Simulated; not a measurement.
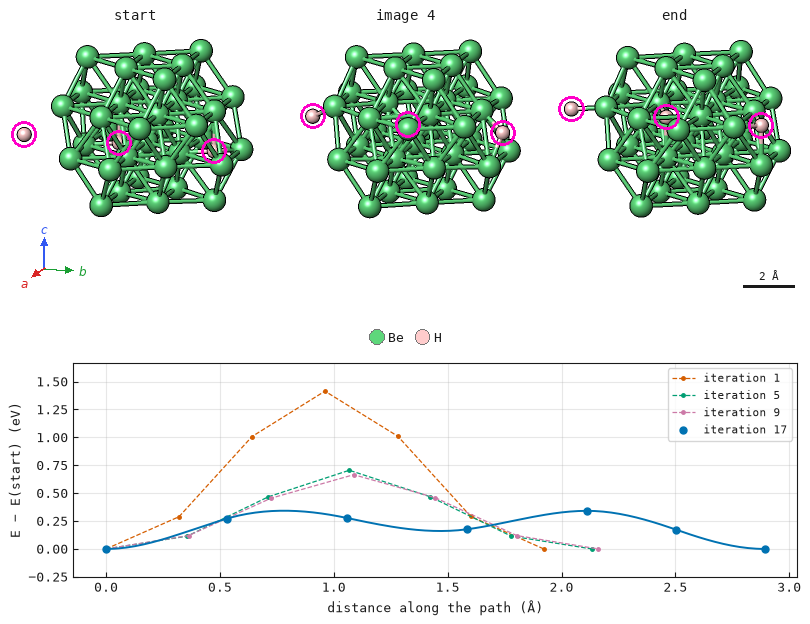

NEB run on Be with an interstitial H (17 atoms in the cell). Images are numbered from 0 (start) to 6 (end). The plot follows the band through its iterations. The picture is a ball-and-stick view of the atoms within 4.0 Å of the middle of the path, seen slightly off an axis. The moving atom is ringed, with any periodic copies. Bonds to atoms that aren't drawn are left out.

Level of theory: DFT PBEsol, scalar-relativistic, plane waves, PAW.

Input file:
```yaml
crystal:
  lattice:
    - [-2.29, -3.966396, 0.0]
    - [3.435, -1.983198, 0.0]
    - [0.0, 0.0, 7.17686]
  atoms:
    - { symbol: Be, position: [0.75019189, 0.49960407, 0.00198284] }
    - { symbol: Be, position: [0.49971363, 0.33282556, 0.24631654] }
    - { symbol: Be, position: [0.77201319, 0.51369127, 0.50091169] }
    - { symbol: Be, position: [0.49976299, 0.33207183, 0.75498637] }
    - { symbol: Be, position: [0.49974599, -0.00297842, 0.00256566] }
    - { symbol: Be, position: [0.24939867, 0.8334755, 0.25261543] }
    - { symbol: Be, position: [0.49976644, -0.03461475, 0.50174537] }
    - { symbol: Be, position: [0.24807645, 0.83301614, 0.75376513] }
    - { symbol: Be, position: [0.24932842, 0.49955778, 0.0019796] }
    - { symbol: Be, position: [-0.00027419, 0.3337785, 0.25104233] }
    - { symbol: Be, position: [0.22759035, 0.51373554, 0.50091316] }
    - { symbol: Be, position: [-0.00022392, 0.33386478, 0.75434128] }
    - { symbol: Be, position: [-0.00024515, 0.00057681, 0.003159] }
    - { symbol: Be, position: [0.75001059, 0.83349179, 0.2526159] }
    - { symbol: Be, position: [-0.00022866, 0.01174831, 0.50321941] }
    - { symbol: Be, position: [0.75144372, 0.83299891, 0.75376417] }
    - { symbol: H, position: [0.4998076, 0.3303959, 0.5274986] }
basis:
  ecutwfc: 420.0
kpoints:
  mp_grid: { grid: [4, 4, 3] }
hamiltonian:
  xc: pbesol
scf:
  occupations: { method: fermi_dirac, width: 0.15 }
  lower_state_search: "off"
neb:
  images: 5
  f_tol: 0.05
  initial_path: linear
  max_iterations: 58
  spring: 10.0
  final_atoms:
    - { symbol: Be, position: [0.75059139, 0.50070623, 0.00410364] }
    - { symbol: Be, position: [0.49993763, 0.33359243, 0.24841857] }
    - { symbol: Be, position: [0.75039726, 0.50123363, 0.49542239] }
    - { symbol: Be, position: [0.4781925, 0.31977383, 0.74938026] }
    - { symbol: Be, position: [0.5001482, 6.72e-06, -0.00236244] }
    - { symbol: Be, position: [0.25045491, 0.83267939, 0.24717152] }
    - { symbol: Be, position: [0.49883263, 0.00014717, 0.49664197] }
    - { symbol: Be, position: [0.25045092, 0.82187458, 0.74695894] }
    - { symbol: Be, position: [0.25050322, 0.49969278, -0.00073344] }
    - { symbol: Be, position: [0.00094812, 0.333727, 0.2484321] }
    - { symbol: Be, position: [0.25036911, 0.49928938, 0.49599377] }
    - { symbol: Be, position: [0.02245319, 0.319843, 0.74935905] }
    - { symbol: Be, position: [0.00102052, 7.726e-05, -0.00239696] }
    - { symbol: Be, position: [0.75047793, 0.83632213, 0.24776746] }
    - { symbol: Be, position: [0.00197554, 0.00014017, 0.49664471] }
    - { symbol: Be, position: [0.75046126, 0.86799131, 0.74851321] }
    - { symbol: H, position: [0.75025182, 0.50303573, 0.72235738] }
  order_check: true
```

Command:
```bash
dft run input.yaml --threads 1 --pin off --max-ram 3072MiB --backend cpu --events-out ev --progress --plain --runs-dir out
```

Did the band converge, and can the barrier be trusted?

Answer. The run is converged, with reservations. The band converged in 17 iterations. The climbing image converged on the top of the path. A check of its curvatures didn't confirm a first-order saddle. The first iteration put the highest image at 1.41 eV. The barrier is about 0.34 eV in both directions, with image 4 at the top; the ends have the same energy. The profile has 2 maxima (images 2, 4) with a dip at image 3 (+0.18 eV), so the process runs in steps.

Limits of the set-up: the k-point mesh may be coarse for a cell with partly filled bands; the periodic images lie only 4.0 Å apart, so the values are limited by the cell's size.

Cost: 13 min on 1 thread of Intel(R) Xeon(R) Platinum 8488C (Sapphire Rapids), with other jobs on the host, peak memory 0.69 GiB.
